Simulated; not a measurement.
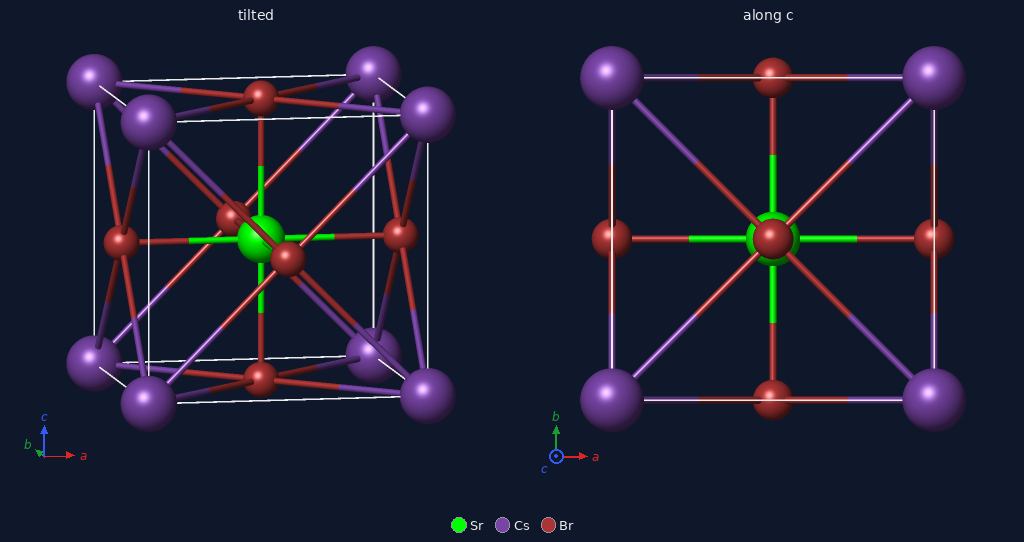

An orthographic ball-and-stick view of the structure, slightly off an axis and along the c axis. Lines trace the edges of the conventional unit cell. Cell: a = 5.57 Å, b = 5.57 Å, c = 5.57 Å, α = 90.00°, β = 90.00°, γ = 90.00°.

The picture shows a generated cell, made by putting these elements into a known structure type (the compound may or may not exist in this form); the geometry isn't optimised. The program was used for an electronic-structure calculation on it.

State composition, symmetry and coordination.

Composition: CsSrBr3. It is primitive cubic, space group Pm-3m (No. 221). The structure is of the kind named cubic perovskite. Content of the cell: 1 Cs, 1 Sr, 3 Br (Z = 1). Sr is surrounded by six Br in an octahedral arrangement at about 2.8 Å. Cs sits among twelve Br in a cuboctahedral arrangement at about 3.9 Å. The neighbours of Br are four Cs and two Sr in a distorted octahedral arrangement (about 3.9 Å to Cs, 2.8 Å to Sr). The bonds build a three-dimensional framework.

Theory: DFT, PAW plane waves, PBEsol. Numerical settings: a 420 eV plane-wave basis, a 5×5×5 sampling of the Brillouin zone, Gaussian smearing of 0.018 eV, no spin polarisation.

Does it come out as a metal, or with a gap?

An insulator at this level, with a gap of 4.62 eV on the k-mesh.

What charge does Bader's analysis assign to each element?

Cs +0.85 e; Sr +1.44 e; Br -0.76 e.

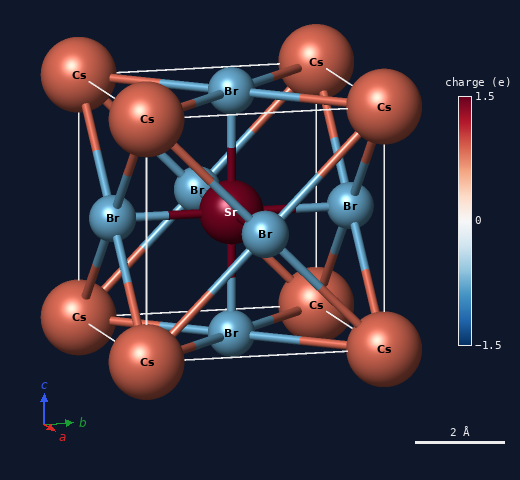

The atoms coloured by those charges. The run's cell of 5 atoms is drawn.

Has the structure come to rest?

No. All forces vanish to within 0.01 eV/Å. The pressure is 5.0 GPa, so the cell would expand.

Time and hardware: the run behind this (5 atoms in its input) took 34 s of wall time on one thread (processor not recorded). The program was a development build.
